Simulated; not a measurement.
**What a change does: single-point calculation on Cr**

System: Cr (2 atoms in the cell).
Method of run 1: DFT r2SCAN, scalar-relativistic, plane waves, PAW, spin-polarised.

The structure was made by a generator; it need not be a known phase. Text and figures count atoms from 1; the logs count them from 0 in places.

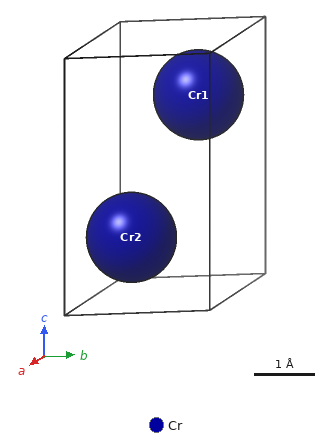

Fig. 1: The structure (spheres-only view of the cell of the calculation, seen slightly off an axis; atoms are numbered from 1 in the order of the input).

## Input, run 1
```yaml
crystal:
  lattice:
    - [2.455168514, 0.0, 0.0]
    - [-1.227584257, 2.1262383037, 0.0]
    - [0.0, 0.0, 4.4790908306]
  atoms:
    - { symbol: Cr, position: [0.3333333333, 0.6666666667, 0.75], spin: 2.0 }
    - { symbol: Cr, position: [0.6666666667, 0.3333333333, 0.25], spin: -2.0 }
basis:
  ecutwfc: 500
  ecutrho_ratio: 4
kpoints:
  mp_grid: { grid: [20, 20, 10] }
hamiltonian:
  xc: r2scan
scf:
  occupations: { method: gaussian, width: 0.05 }
output:
  forces: true
  stress: true
  eigenvalues: true
  populations: true
magnetization:
  spin_polarized: true
```

Hardware: 2 threads of an Arm (aarch64) CPU, shared host.

## Output, shortened to warnings, some set-up lines, iterations and results (run 1)
```
WARN: the starting moments were not kept: the SCF closed with an absolute magnetisation of 1.5e-6 μB, where they sum to 4 μB in size (2 sites). That is at most 0.1 of that sum. Measured as dr2_m measures the in/out step, that magnetisation stands 7.8e-13 eV from none, at or under the dr2_threshold of 1.0e-7 eV: it is no larger than a step whose dr2_m would equal this threshold. The system may …
Basis set: ecut = 500 eV, 599 PW (Γ), exchange–correlation on 72×72×144 points (64 copies of the dense FFT grid, shifted against one another)
Symmetry: 12 space group operations
k-points: 264 of 4000 (time reversal used)
Initial density: superposition of atomic densities (chi_scale 0.1, normalization cell)
[...]
SCF iter   1: F=—  HF=-6766.990945 eV  |F-HF|=—  |Δ(HF+E_count)|=         —  Δρ=1.12e-1 (↑1.12e-1 ↓1.12e-1)  dr2=8.34e0  dr2_τ=3.82e-2  dr2_m=3.48e-1  M=-0.000 μB ∫|m|=2.843 …
SCF iter   2: F=—  HF=-6764.161593 eV  |F-HF|=—  |Δ(HF+E_count)|=    2.83e0  Δρ=6.00e-2 (↑6.00e-2 ↓6.00e-2)  dr2=2.55e0  dr2_τ=2.88e-2  dr2_m=1.01e-1  M=-0.000 μB ∫|m|=2.913 …
SCF iter   3: F=—  HF=-6763.627618 eV  |F-HF|=—  |Δ(HF+E_count)|=   5.34e-1  Δρ=1.89e-2 (↑1.89e-2 ↓1.89e-2)  dr2=1.41e-1  dr2_τ=4.22e-3  dr2_m=1.78e-2  M=-0.000 μB ∫|m|=2.804 …
SCF iter   4: F=—  HF=-6764.353999 eV  |F-HF|=—  |Δ(HF+E_count)|=         —  Δρ=8.74e-2 (↑8.74e-2 ↓8.74e-2)  dr2=1.01e-1  dr2_τ=5.02e-2  dr2_m=1.59e0  M=-0.000 μB ∫|m|=0.978 …
SCF iter   5: F=—  HF=-6763.967573 eV  |F-HF|=—  |Δ(HF+E_count)|=   3.86e-1  Δρ=1.67e-2 (↑1.67e-2 ↓1.67e-2)  dr2=9.28e-2  dr2_τ=1.69e-3  dr2_m=3.12e-2  M=-0.000 μB ∫|m|=0.694 …
[... 10 lines ...]
SCF iter  16: F=—  HF=-6763.966585 eV  |F-HF|=—  |Δ(HF+E_count)|=   1.03e-7  Δρ=3.58e-6 (↑3.58e-6 ↓3.53e-6)  dr2=1.80e-9  dr2_τ=1.10e-10  dr2_m=1.92e-9  M=0.000 μB ∫|m|=0.000 …
SCF iter  17: F=—  HF=-6763.966585 eV  |F-HF|=—  |Δ(HF+E_count)|=   7.56e-9  Δρ=2.10e-6 (↑2.10e-6 ↓2.08e-6)  dr2=5.65e-10  dr2_τ=4.09e-11  dr2_m=5.63e-10  M=0.000 μB …
SCF iter  18: F=—  HF=-6763.966585 eV  |F-HF|=—  |Δ(HF+E_count)|=   5.92e-9  Δρ=4.65e-7 (↑4.65e-7 ↓4.50e-7)  dr2=4.74e-11  dr2_τ=1.62e-12  dr2_m=2.04e-12  M=0.000 μB …
SCF iter  19: F=-6763.966585 eV  HF=-6763.966585 eV  |F-HF|=7.28e-12  |Δ(HF+E_count)|=  2.31e-10  Δρ=2.60e-7 (↑2.43e-7 ↓2.60e-7)  dr2=2.31e-11  dr2_τ=4.12e-13  dr2_m=3.92e-13 …
SCF 1 converged in 19 iterations: F = -6763.966585 eV  dr2 = 2.31e-11
WARN: the starting moments were not kept: the SCF closed with an absolute magnetisation of 1.5e-6 μB, where they sum to 4 μB in size (2 sites). That is at most 0.1 of that sum. Measured as dr2_m measures the in/out step, that magnetisation stands 7.8e-13 eV from none, at or under the dr2_threshold …
SCF converged after 19 iterations
Magnetization: 0.0000 μB (14.0000 up, 14.0000 down)
Absolute magnetization: 0.0000 μB (∫|ρ↑−ρ↓|, with the PAW one-centre terms)
Spin contamination: 0.0000 ħ² per cell (⟨S²⟩ above its minimum at these occupations)
Per-site moments (μB) at R_I (Å): [(1.0351478835428226e-7, 1.0127570120260263), (7.438156999855761e-7, 1.0127570120260263)]
Free energy (F): -6763.966585 eV
Harris-Foulkes:  -6763.966585 eV  (|F-HF|=7.28e-12)
Internal energy: -6763.963728 eV  (E = F + TS)
E sigma→0 (E₀):  -6763.965157 eV
Entropy (-TS):   -0.002857 eV (-1.429 meV/atom)
Fermi energy:    18.963688 eV
--- Per-component energies (eV) ---
  E_band       = -327.808500
  E_kinetic    = 688.077178
  E_local      = -2385.192260  (includes V_loc(G=0)·N_el)
  E_nonlocal   = 158.473672
  E_hartree    = 1040.700819
  E_xc         = -275.779738
  E_vxc        = -401.423477  (∫ρ·V_xc dr)
  E_paw        = -2405.013402  (= ΣΔE_a)
  E_vpaw       = -494.535267  (= ΣTr[D̂ρ^β])
[...]
```

The input of run 2 differs as follows (lines with − go, lines with + come):
```diff
-    - { symbol: Cr, position: [0.3333333333, 0.6666666667, 0.75], spin: 2.0 }
-    - { symbol: Cr, position: [0.6666666667, 0.3333333333, 0.25], spin: -2.0 }
+    - { symbol: Cr, position: [0.3333333333, 0.6666666667, 0.75] }
+    - { symbol: Cr, position: [0.6666666667, 0.3333333333, 0.25] }
-  populations: true
-magnetization:
-  spin_polarized: true
```

How does run 2 compare with run 1?

The energy is the same within 0.01 meV per atom. The SCF takes 6 iterations against 19. The two runs start from different initial densities, which also moves the count.

## Output, shortened to warnings, some set-up lines, iterations and results (run 2)
```
Basis set: ecut = 500 eV, 599 PW (Γ), exchange–correlation on 72×72×144 points (64 copies of the dense FFT grid, shifted against one another)
Symmetry: 24 space group operations
k-points: 264 of 4000
Initial density: superposition of atomic densities (neutral atoms: chi_scale 0, normalization atom), corrected by the library's trained network
[...]
SCF iter   1: F=—  HF=-6763.964961 eV  |F-HF|=—  |Δ(HF+E_count)|=         —  Δρ=1.35e-2  dr2=2.35e-2  dr2_τ=1.86e-2  ethr=1.77e-3  ⟨swp⟩=4.0  Hψ=17444  notcnv=0
SCF iter   2: F=—  HF=-6763.963976 eV  |F-HF|=—  |Δ(HF+E_count)|=   9.84e-4  Δρ=6.03e-3  dr2=2.36e-3  dr2_τ=5.84e-4  ethr=8.38e-5  ⟨swp⟩=2.7  Hψ=11120  notcnv=0  defer=35
SCF iter   3: F=—  HF=-6763.965770 eV  |F-HF|=—  |Δ(HF+E_count)|=   1.79e-3  Δρ=3.20e-3  dr2=5.29e-4  dr2_τ=1.27e-4  ethr=8.43e-6  ⟨swp⟩=2.2  Hψ=5823  notcnv=0  defer=35
SCF iter   4: F=—  HF=-6763.966591 eV  |F-HF|=—  |Δ(HF+E_count)|=   8.21e-4  Δρ=3.99e-4  dr2=1.53e-5  dr2_τ=2.46e-6  ethr=1.89e-6  ⟨swp⟩=2.9  Hψ=8263  notcnv=0  defer=35
SCF iter   5: F=—  HF=-6763.966585 eV  |F-HF|=—  |Δ(HF+E_count)|=   6.08e-6  Δρ=5.99e-5  dr2=3.23e-7  dr2_τ=7.28e-8  ethr=5.45e-8  ⟨swp⟩=2.0  Hψ=6339  notcnv=0  defer=35
SCF iter   6: F=-6763.966585 eV  HF=-6763.966585 eV  |F-HF|=4.99e-9  |Δ(HF+E_count)|=   2.32e-7  Δρ=1.20e-5  dr2=1.71e-8  dr2_τ=9.16e-10  ethr=3.57e-10  ⟨swp⟩=4.6  Hψ=16490  …
SCF 1 converged in 6 iterations: F = -6763.966585 eV  dr2 = 1.71e-8
SCF converged after 6 iterations
Free energy (F): -6763.966585 eV
Harris-Foulkes:  -6763.966585 eV  (|F-HF|=4.99e-9)
Internal energy: -6763.963728 eV  (E = F + TS)
E sigma→0 (E₀):  -6763.965157 eV
Entropy (-TS):   -0.002857 eV (-1.428 meV/atom)
Fermi energy:    18.963748 eV
--- Per-component energies (eV) ---
  E_band       = -327.806306
  E_kinetic    = 688.076883
  E_local      = -2385.186585  (includes V_loc(G=0)·N_el)
  E_nonlocal   = 158.472255
  E_hartree    = 1040.696342
  E_xc         = -275.780000
  E_vxc        = -401.423836  (∫ρ·V_xc dr)
  E_paw        = -2405.012625  (= ΣΔE_a)
  E_vpaw       = -494.535698  (= ΣTr[D̂ρ^β])
  E_aug_tail   = 0.000485  (compensation charges beyond the density's cutoff)
  E_vtau       = 25.389469  (kinetic-family band-sum trace: ∫τ·v_τ [+ j·A + Jᵃ·Aᵃ] dr)
  E_ewald      = -3584.685828
  E_core_change = -0.544655  (= ΣΔE_core)
  E_smearing   = -0.002857  (= −TS)
  E_closure    = -0.000000  (closes the sum)
  Σ components = -6763.966585   (vs F -6763.966585, Δ=0.00e0)
--- Forces (eV/Å), atoms counted from 1 ---
  atom   1  Cr    -0.00000000     0.00000000     0.00000000
  atom   2  Cr     0.00000000    -0.00000000     0.00000000
  max |Σ_I F_I| component: 0.00e0 eV/Å
--- Stress (GPa, compression-positive) ---
       -0.028396      -0.000000       0.000000
       -0.000000      -0.028396      -0.000000
        0.000000      -0.000000      -0.003246
  P = ⅓ Tr σ = -0.0200 GPa (-0.200 kbar)
```

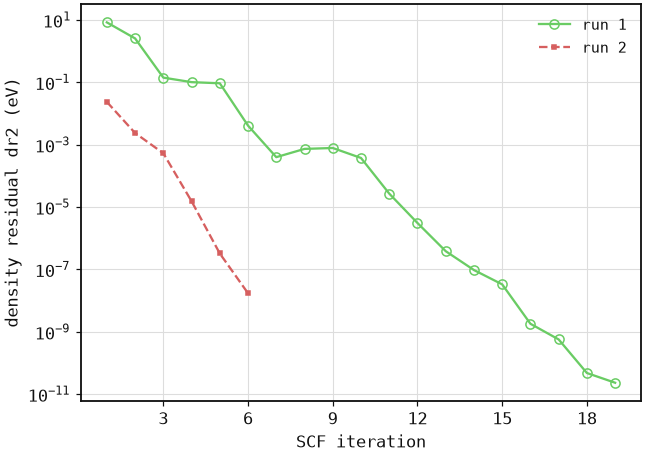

Fig. 2: Convergence of the two runs: density residual dr2 against the SCF iteration. Run 1 takes 19 iterations in all, and run 2 takes 6.

## The two runs side by side

```csv
quantity,run 1,run 2
outcome,converged,converged
free energy per atom (eV),−3381.9833,−3381.9833
"energy per atom, smearing taken to zero (eV)",−3381.9826,−3381.9826
gap on the mesh (eV),0.00,0.00
net moment of the cell (μB),0.00,–
absolute moment of the cell (μB),0.00,–
pressure (GPa),−0.02,−0.02
largest force (eV/Å),0.000,0.000
SCF iterations,19,6
irreducible k-points,264,264
plane waves at Γ,599,599
wall time (shared host),100 s,5.2 s
```

For run 1: Warnings: starting moments were lost or changed. For run 2: The run has no spin polarisation, so a magnetic state may lie lower.
